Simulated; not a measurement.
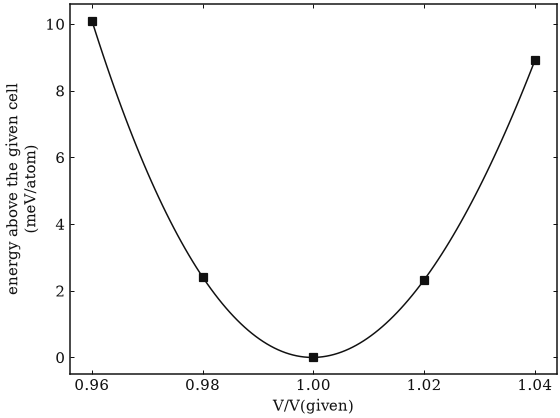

Plotted: energy above the given cell against V/V(given) for LaSe, space group Pm-3m (No. 221) (cell built by us, not taken from a database).

Structure:
```xyz
2
Lattice="3.6505 0.0000 0.0000 0.0000 3.6505 0.0000 0.0000 0.0000 3.6505" Properties=species:S:1:pos:R:3 pbc="T T T"
La    0.0000    0.0000    0.0000
Se    1.8252    1.8252    1.8252
```

Method: plane-wave density functional theory, PAW datasets, Gaussian smearing 0.05 eV: equation of state, the given cell scaled in volume with shape and atoms relaxed at each volume; third-order Birch-Murnaghan fit. Level: PBEsol, no spin polarisation.

PAW set soft_2; wave cutoff 420 eV; k mesh 8×8×8.

V(given) is 24.32 Å³/atom.

This calculation gives: equilibrium volume 24.32 Å³/atom and bulk modulus 78.0 GPa.

Now Se is replaced by Si on all its sites, which gives LaSi in the same structure. What happens?

The equilibrium volume rises from 24.32 to 24.50 Å³/atom (+0.7 %) and the bulk modulus falls from 78.0 to 67.8 GPa (−13 %).

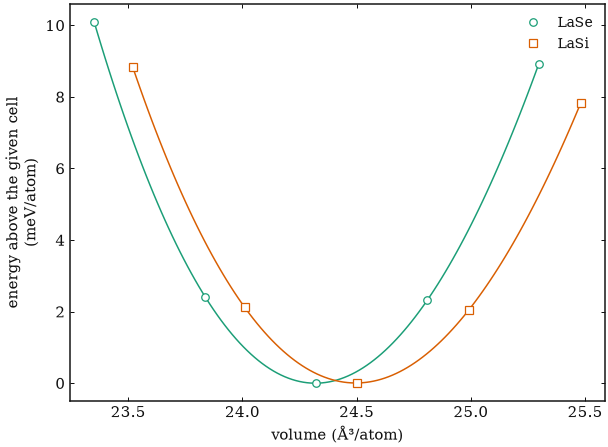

The two results together.

V0 and the bulk modulus come from third-order Birch–Murnaghan fits.

Time and hardware: 10 of the runs behind this (PBEsol single point; inputs of 2 atoms) took 1.1 to 3.3 s of wall time each (median 1.3 s), on 4 threads (processor not recorded). The program was a development build.
